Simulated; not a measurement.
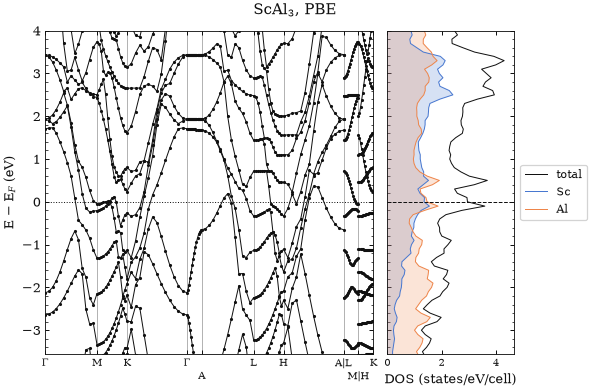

Describe the figure.

Band structure and density of states of ScAl3, space group P-6m2, 4 atoms in the cell. Computed with an electronic-structure code: DFT PBE, scalar-relativistic, plane waves, PAW, no spin polarisation, 18×18×6 k mesh, 420 eV cutoff, Gaussian smearing of 0.1 eV. Energies are counted from the Fermi level. The partial curves are projected on Löwdin-orthogonalised atomic shells.

A metal: 4 bands cross the Fermi level along this path. At M the nearest levels lie 0.05 eV below and 2.44 eV above the Fermi level. The density of states at the Fermi level is about 3 per eV and cell (mean within 0.25 eV), or 0.74 per atom. By projected weight, the states within 0.3 eV of the Fermi level are Al (50 %) and Sc (50 %).

The structure is an invented one, so it need not be a known or stable phase.

Run time: a run of the PBE single point behind this (4 atoms in its input) took 88 s (wall time) on one thread of Intel Xeon Platinum 8259CL (Skylake/Cascade Lake), with a peak memory of 0.58 GiB. The host was shared, so the time is rough. The program was a development build.
